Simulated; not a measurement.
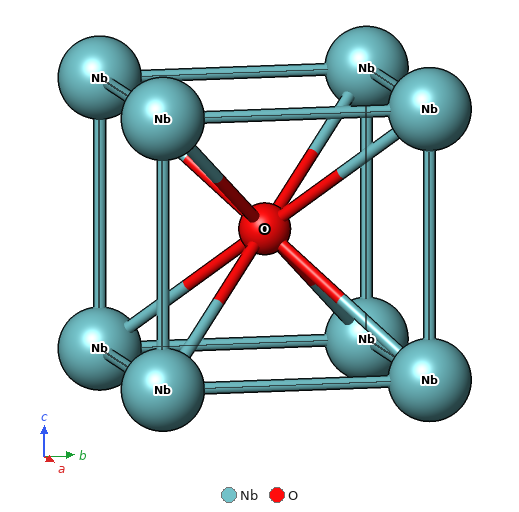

The image is a ball-and-stick drawing of a crystal, viewed slightly off an axis. Thin lines show the conventional unit cell, with boundary atoms drawn in all their periodic places.

NbO, space group Pm-3m (No. 221), a = 2.74 Å, b = 2.74 Å, c = 2.74 Å, α = 90.00°, β = 90.00°, γ = 90.00°.

The numbers come from DFT PBEsol, scalar-relativistic, plane waves, PAW, using a basis cut at 420 eV, the zone sampled with 12×12×12 points, Gaussian smearing of 0.05 eV, collinear spins.

Question: Does it come out as a metal, or with a gap?

Answer: No gap: in this calculation bands cross the Fermi level.

Question: Under what pressure is the structure?

Answer: The computed pressure is 11.5 GPa (compressed: it would expand).

The model was built from a structure type filled with these elements by a generator (whether the compound takes this form wasn't checked). The cell was then strained or its atoms displaced on purpose. The program was used for an electronic-structure calculation on it.

At this level of theory the cell isn't at rest (compressed, at 12 GPa), so its distances can differ from those at equilibrium, the more so the softer the solid.

The PBEsol single point behind this (2 atoms in its input) took 9.2 s on 4 threads of Intel Xeon at 2.5 GHz (Skylake/Cascade Lake), with a peak memory of 0.34 GiB. Command: `dft run input.yaml --threads 4 --pin off --max-ram 4096MiB --backend cpu --events-out ev --progress --plain --runs-dir out`. The host was shared, so the time is rough. The program was a development build.
